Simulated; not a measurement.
# GaN: geometry relaxation

- system: GaN (P4/nmm, 4 atoms in the cell)
- method: DFT PBE, scalar-relativistic, plane waves, PAW, no spin polarisation

The structure was made by a generator, so it may or may not be a known phase.

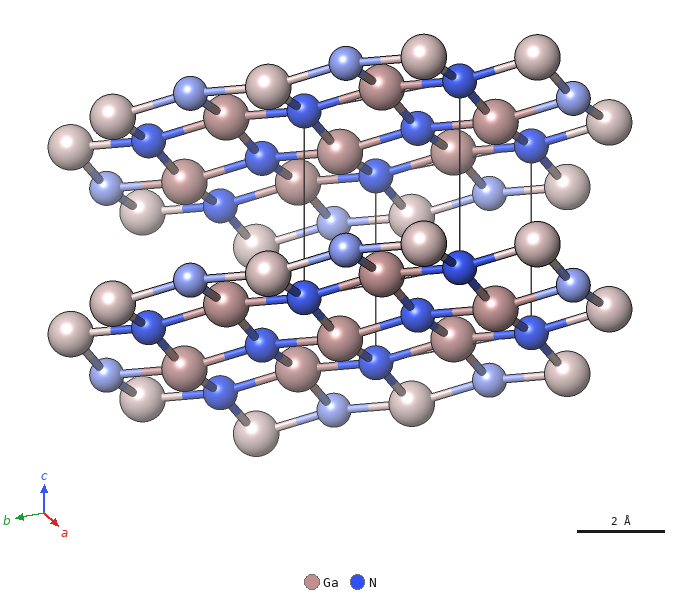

Fig. 1: The starting structure (ball-and-stick view of the cell of the calculation, repeated 1 × 2 × 1, seen at an oblique angle; neighbours outside the cell are drawn fainter). Near neighbours in the crystal (not all of them lie inside the picture): Ga has 4 N at 1.99 Å; N has 4 Ga at 1.99 Å.

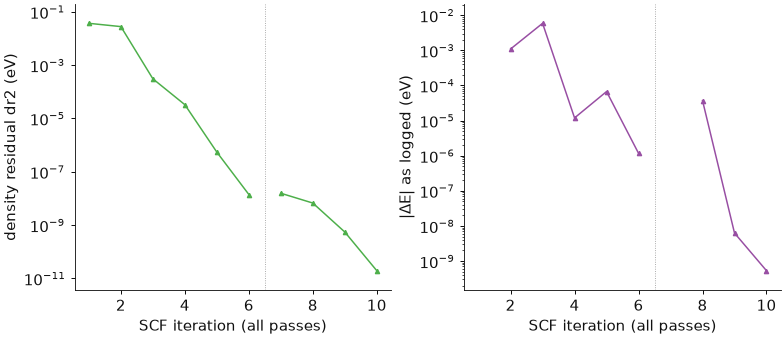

Fig. 2: Convergence of the self-consistent field: density residual dr2 and size of the energy change against the SCF iteration. The dotted lines part the SCF passes of the relaxation: geometry steps, rejected trials and re-solves on a re-selected basis. The passes take 6 and 4 iterations.

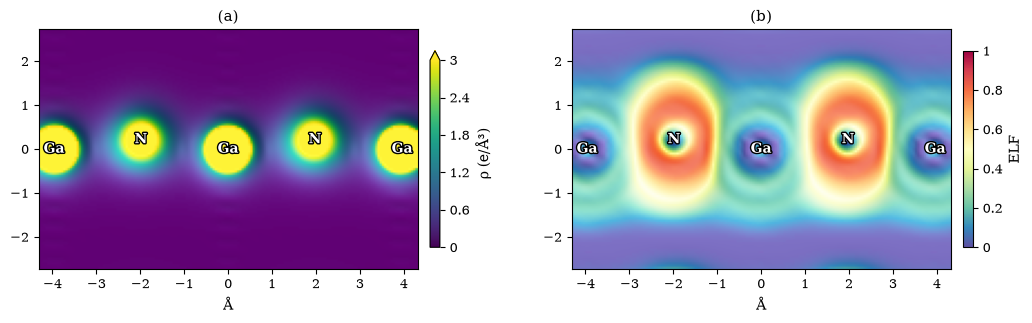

Fig. 3: (a) valence electron density; (b) electron localisation function on the (100) plane of the conventional cell. The section cuts through Ga and N sites. Ga–N (1.99 Å): the density is about 0.68 e/Å³ at the midpoint; the ELF is about 0.40 at the midpoint. The density dies away to nearly zero in the voids. The plotted fields are those of the smooth pseudo-waves, so they aren't physical inside the PAW spheres.

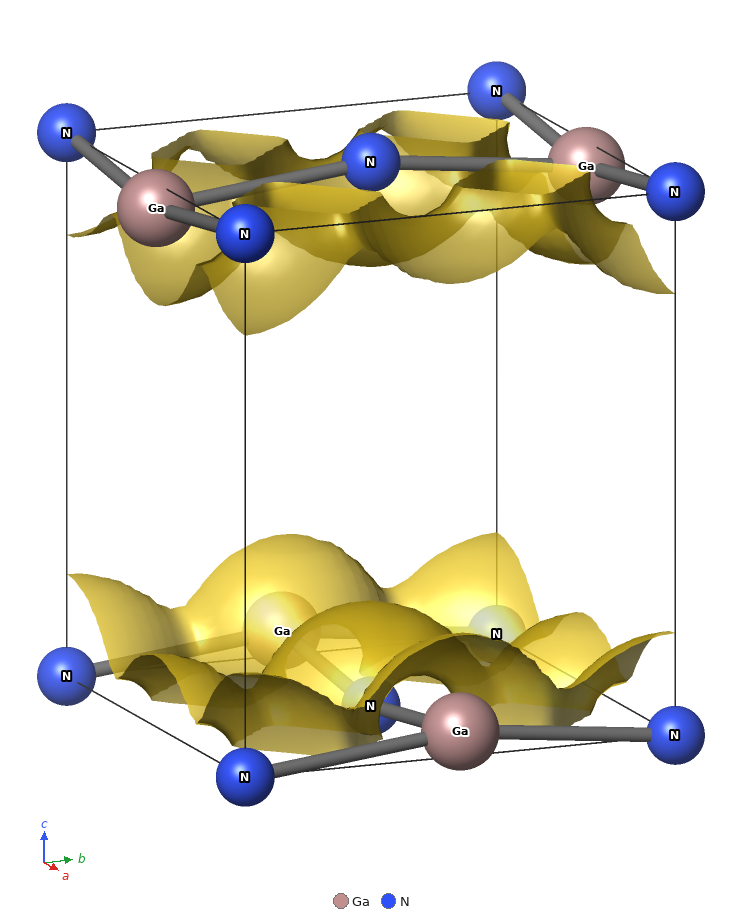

Fig. 4: Isosurface of the valence electron density at 0.5 e/Å³ (yellow), seen slightly off an axis. Sticks mark near contacts. The outline is the cell set on symmetry axes. At this value the density is joined into sheets; it holds about 80 % of the electrons treated as valence (semicore included). On the grid the lowest density along these lines, outside the cores, is 0.65 e/Å³ (Ga–N, 1.99 Å).

The input that produced these results follows, with the program's output.

## Input file
```yaml
crystal:
  lattice:
    - [3.9624578599, 0.0, 0.0]
    - [0.0, 3.9624578599, 0.0]
    - [0.0, 0.0, 4.7569622015]
  atoms:
    - { symbol: Ga, position: [0.0, 0.5, 0.0457070708] }
    - { symbol: Ga, position: [0.5, 0.0, 0.9542929292] }
    - { symbol: "N", position: [0.5, 0.5, 0.0] }
    - { symbol: "N", position: [0.0, 0.0, 0.0] }
basis:
  ecutwfc: 420
kpoints:
  mp_grid: { grid: [12, 12, 10] }
hamiltonian:
  xc: pbe
scf:
  occupations: { method: gaussian, width: 0.1 }
output:
  forces: true
  stress: true
  eigenvalues: true
  write_density: true
  write_potential: true
  elf: true
  volumetric_format: npy
relax:
  adjacent_minimum: "off"
  f_tol: 0.01
  max_steps: 80
  cell: { stress_tol: 0.05 }
```

Launched with:
```bash
dft run input.yaml --threads 1 --pin off --max-ram 2048MiB --backend cpu --events-out ev --progress --plain --runs-dir out
```

## What the program printed
```
Engine: dft, aarch64-unknown-linux-gnu
Pseudopotentials: kind: paw
Pseudopotential: Ga, paw, valence charge 13, recommended cutoff 420 eV (normal), Ga.paw
Pseudopotential: N, paw, valence charge 5, recommended cutoff 420 eV (normal), N.paw
Functional definition: PBE
  parameter kappa = 0.804
  parameter beta = 0.06672455060314922
  exchange = pbe_x(kappa = kappa, mu = beta*pi^2/3)
  correlation = pbe_c(beta = beta)
Crystal: 4 atoms, lattice volume = 74.689 Å³
Basis set: ecut = 420 eV, 1487 PW (Γ), exchange–correlation on 54×54×64 points (8 copies of the dense FFT grid, shifted against one another)
Bands: 22, of which v1, the nominal top of the filled ones, is band 18 counted from 1 (17 counted from 0)
Symmetry: 16 space group operations
Space group: P4/nmm (ITA 129), of the structure as read, at distance tolerance 4.2e-5 Å
k-points: 168 of 1440
Non-local potential: Ga, projectors of the file, l = 0: 2, l = 1: 2, l = 2: 3, l = 3: 1
Non-local potential: N, projectors of the file, l = 0: 2, l = 1: 2, l = 2: 1
PAW form: soft (Blöchl's): semilocal exchange-correlation on the pseudo side does not see the compensation charge
PAW one-centre angular grid: Ga, 590 points (default); XC on 64 Gauss nodes
PAW one-centre angular grid: N, 110 points (default); XC on 64 Gauss nodes
Initial density: superposition of atomic densities (neutral atoms: chi_scale 0, normalization atom), corrected by the library's trained network
Initial wavefunctions: pseudopotential atomic-orbital guess
Functional: x = pbe(κ = 0.804, μ = 0.2195149727645171), c = pbe(β = 0.06672455060314922)
SCF iter   1: F=—  HF=-8332.327631 eV  |F-HF|=—  |Δ(HF+E_count)|=         —  Δρ=6.66e-3  dr2=3.69e-2  ethr=1.77e-3  ⟨swp⟩=5.6  Hψ=15473  notcnv=0
preconditioner: auto → LDOS  [metal: Δε(μ)=0.057 eV  Ē_g=14.623 eV  σ=0.100 eV  W_gap=0.31  n_scr=18 (ndim 8)  ℏωp=25.8 eV  f_vac=0.312  D(μ)=0.74/eV (n_scr^D=2)  β→1.0]
SCF iter   2: F=—  HF=-8332.328716 eV  |F-HF|=—  |Δ(HF+E_count)|=   1.09e-3  Δρ=5.95e-3  dr2=2.78e-2  ethr=1.02e-4  ⟨swp⟩=2.0  Hψ=7055  notcnv=0
SCF iter   3: F=—  HF=-8332.322849 eV  |F-HF|=—  |Δ(HF+E_count)|=   5.87e-3  Δρ=7.41e-4  dr2=3.06e-4  ethr=7.73e-5  ⟨swp⟩=2.0  Hψ=5185  notcnv=0
SCF iter   4: F=—  HF=-8332.322861 eV  |F-HF|=—  |Δ(HF+E_count)|=   1.19e-5  Δρ=2.30e-4  dr2=3.27e-5  ethr=8.50e-7  ⟨swp⟩=2.0  Hψ=6672  notcnv=0
SCF iter   5: F=—  HF=-8332.322794 eV  |F-HF|=—  |Δ(HF+E_count)|=   6.70e-5  Δρ=3.51e-5  dr2=5.43e-7  ethr=9.07e-8  ⟨swp⟩=2.0  Hψ=6709  notcnv=0
SCF iter   6: F=-8332.322795 eV  HF=-8332.322795 eV  |F-HF|=2.06e-8  |Δ(HF+E_count)|=   1.17e-6  Δρ=6.45e-6  dr2=1.40e-8  ethr=2.78e-10  ⟨swp⟩=11.0  Hψ=27993  notcnv=0
SCF 1 converged in 6 iterations: F = -8332.322795 eV  dr2 = 1.40e-8
  greatest PAW one-centre occupation: 0.997 electrons in one spin orbital (limit 2), on the Ga atom at site 1 (counted from 0), in its partial waves of l = 2
relax step   1: F+E_penalty+E_count = -8332.32279474 eV  Δ(F+E_penalty+E_count) = +0.000e0 eV  max|allowed force component| = 2.806e-4 eV/Å  Δτ_max = 0.0000 Å  P = +0.008 GPa  Ω = 74.689 Å³  (6 SCF iters, dr2 threshold 1.00e-7 eV, accepted)
Initial density: handed on by an earlier stage of this run
Initial wavefunctions: pseudopotential atomic-orbital guess (no wavefunctions were taken with the density)
iter 1 solved again at ethr=2.72e-8 eV; its pass at ethr=3.10e-3 eV (dr2=9.79e-6 eV) is discarded
SCF iter   1: F=—  HF=-8332.322832 eV  |F-HF|=—  |Δ(HF+E_count)|=         —  Δρ=6.86e-6  dr2=1.56e-8  ethr=2.72e-8  ⟨swp⟩=3.9  Hψ=27010  notcnv=0
preconditioner: auto → LDOS  [metal: Δε(μ)=0.039 eV  Ē_g=14.644 eV  σ=0.100 eV  W_gap=0.21  n_scr=18 (ndim 8)  ℏωp=25.8 eV  f_vac=0.315  D(μ)=0.93/eV (n_scr^D=2)  β→1.0]
SCF iter   2: F=—  HF=-8332.322795 eV  |F-HF|=—  |Δ(HF+E_count)|=   3.71e-5  Δρ=4.02e-6  dr2=6.69e-9  ethr=4.32e-11  ⟨swp⟩=2.7  Hψ=7095  notcnv=0
SCF iter   3: F=—  HF=-8332.322795 eV  |F-HF|=—  |Δ(HF+E_count)|=   6.27e-9  Δρ=1.10e-6  dr2=5.48e-10  ethr=1.86e-11  ⟨swp⟩=2.0  Hψ=6697  notcnv=0
SCF iter   4: F=-8332.322795 eV  HF=-8332.322795 eV  |F-HF|=4.18e-11  |Δ(HF+E_count)|=  5.31e-10  Δρ=1.89e-7  dr2=1.94e-11  ethr=1.00e-12  ⟨swp⟩=5.2  Hψ=21241  notcnv=0
SCF 2 converged in 4 iterations: F = -8332.322795 eV  dr2 = 1.94e-11
relax step   2: F+E_penalty+E_count = -8332.32279475 eV  Δ(F+E_penalty+E_count) = -9.199e-9 eV  max|allowed force component| = 2.381e-4 eV/Å  Δτ_max = 0.0000 Å  P = +0.008 GPa  Ω = 74.689 Å³  stress off target by 3.62e-2 GPa  SCF on the basis re-selected at this cell (its energy is not comparable with the rows above)  (4 SCF iters)
basis re-selected at this cell: Δ(F+E_penalty+E_count) = -9.199e-9 eV, ΔP = +0.000 GPa vs the last step (what re-selecting the basis moved, of the pressure what is left beyond the Pulay correction that the steps carried, after the strain that the cell walked since its last selection, with what the two solves' SCF thresholds leave and, on support functions, any second-order correction that the steps lacked; it is no measure of the basis error at this ecutwfc). This SCF's stress stands 3.62e-2 GPa from its target on what of the cell is left free (relax.cell.stress_tol is 5.00e-2 GPa) and its largest allowed force component is 2.38e-4 eV/Å (relax.f_tol is 1.00e-2 eV/Å): within both
SCF converged after 4 iterations
Free energy (F): -8332.322795 eV
Harris-Foulkes:  -8332.322795 eV  (|F-HF|=4.18e-11)
Internal energy: -8332.318137 eV  (E = F + TS)
E sigma→0 (E₀):  -8332.320466 eV
Entropy (-TS):   -0.004658 eV (-1.164 meV/atom)
Fermi energy:    4.988344 eV
--- Per-component energies (eV) ---
  E_band       = -214.944309
  E_kinetic    = 489.503754
  E_local      = -5942.715815  (includes V_loc(G=0)·N_el)
  E_nonlocal   = 950.789700
  E_hartree    = 2715.056456
  E_xc         = -254.477816
  E_vxc        = -264.007522  (∫ρ·V_xc dr)
  E_paw        = -4242.641633  (= ΣΔE_a)
  E_vpaw       = -878.627457  (= ΣTr[D̂ρ^β])
  E_aug_tail   = 0.000023  (compensation charges beyond the density's cutoff)
  E_ewald      = -2047.832807
  E_smearing   = -0.004658  (= −TS)
  E_closure    = -0.000000  (closes the sum)
  Σ components = -8332.322795   (vs F -8332.322795, Δ=0.00e0)
--- Forces (eV/Å), atoms counted from 1 ---
  atom   1  Ga     0.00000000     0.00000000     0.00023813
  atom   2  Ga     0.00000000     0.00000000    -0.00023813
  atom   3  N      0.00000000     0.00000000     0.00000000
  atom   4  N      0.00000000     0.00000000     0.00000000
  max |Σ_I F_I| component: 0.00e0 eV/Å
--- Stress (GPa, compression-positive) ---
       -0.006178       0.000000       0.000000
        0.000000      -0.006178       0.000000
        0.000000       0.000000       0.036151
  P = ⅓ Tr σ = 0.0079 GPa (0.079 kbar)
--- Band table (eV; the first three rows and the last of 168) ---
  k-point 0: bands = ["-11.8414", "-11.1925", "-9.7832", "-9.7785", "-9.7717", "-9.7717", "-9.6971", "-9.6971", "-9.4795", "-9.2847", "-9.1443", "-5.5113", "-0.9816", "-0.9816", "0.9135", "3.1348", "3.1348", "4.4293", "4.5858", "5.0178", "9.8789", "11.5428"]
  k-point 1: bands = ["-11.8405", "-11.1923", "-9.7831", "-9.7783", "-9.7718", "-9.7718", "-9.6971", "-9.6971", "-9.4795", "-9.2847", "-9.1419", "-5.5108", "-0.9793", "-0.9793", "0.8409", "3.1354", "3.1354", "4.4183", "4.5977", "5.1474", "9.7720", "11.3554"]
  k-point 2: bands = ["-11.8382", "-11.1919", "-9.7831", "-9.7777", "-9.7721", "-9.7721", "-9.6971", "-9.6971", "-9.4795", "-9.2847", "-9.1354", "-5.5094", "-0.9736", "-0.9736", "0.6656", "3.1367", "3.1367", "4.3890", "4.6364", "5.4756", "9.5079", "10.9973"]
  k-point 167: bands = ["-10.0295", "-10.0295", "-9.8925", "-9.8925", "-9.8227", "-9.8227", "-9.7930", "-9.7930", "-9.5376", "-9.5376", "-8.9454", "-8.9454", "-3.0696", "-3.0696", "3.2626", "3.2626", "5.0968", "5.0968", "6.5088", "6.5088", "12.2185", "12.2185"]
--- Relaxed structure (1 steps of the walk, 1 accepted, 1 SCFs on fresh bases) ---
  F+E_penalty+E_count = -8332.32279475 eV   max|allowed force component| = 2.381e-4 eV/Å   (the final SCF, on the basis selected at the relaxed cell)
  cell:  # Å, volume = 74.6894 Å³
    - [3.9624578599, 0.0, 0.0]
    - [0.0, 3.9624578599, 0.0]
    - [0.0, 0.0, 4.7569622015]
  atoms:
    - { symbol: Ga, position: [0.0, 0.5, 0.04570707079999999] }
    - { symbol: Ga, position: [0.5, 0.0, 0.9542929291999999] }
    - { symbol: N, position: [0.5, 0.5, 0.0] }
    - { symbol: N, position: [0.0, 0.0, 0.0] }
```

## Trajectory as extended XYZ (Å, eV, eV/Å), 2 frames, from step=1 to step=2
```
4
Lattice="3.9625 0.0000 0.0000 0.0000 3.9625 0.0000 0.0000 0.0000 4.7570" Properties=species:S:1:pos:R:3:forces:R:3 step=1 energy=-8332.32280 pressure_GPa=0.01
Ga    0.0000    1.9812    0.2174    0.0000   0.0000   0.0003
Ga    1.9812    0.0000    4.5395    0.0000   0.0000  -0.0003
N     1.9812    1.9812    0.0000    0.0000   0.0000   0.0000
N     0.0000    0.0000    0.0000    0.0000   0.0000   0.0000
4
Lattice="3.9625 0.0000 0.0000 0.0000 3.9625 0.0000 0.0000 0.0000 4.7570" Properties=species:S:1:pos:R:3:forces:R:3 step=2 energy=-8332.32280 pressure_GPa=0.01
Ga    0.0000    1.9812    0.2174    0.0000   0.0000   0.0002
Ga    1.9812    0.0000    4.5395    0.0000   0.0000  -0.0002
N     1.9812    1.9812    0.0000    0.0000   0.0000   0.0000
N     0.0000    0.0000    0.0000    0.0000   0.0000   0.0000
```

## Key numbers

| quantity | value |
| --- | --- |
| outcome | converged |
| space group (tolerance 0.01 Å) | P4/nmm (129) |
| electrons treated | 36 |
| free energy | −8332.3228 eV |
| Fermi energy | 4.988 eV |
| gap on the k-point mesh | none (metallic) |
| pressure | 0.01 GPa |
| final volume | 74.69 Å³ |
| largest force (length of the vector) at the end | under 0.001 eV/Å |
| final cell | a = 3.962 Å, b = 3.962 Å, c = 4.757 Å, α = 90.00°, β = 90.00°, γ = 90.00° |
| hardware | 1 thread of Arm Neoverse N1, 24 GiB of memory available, shared host |
| wall time | 63 s |
| peak memory | 0.5 GiB |
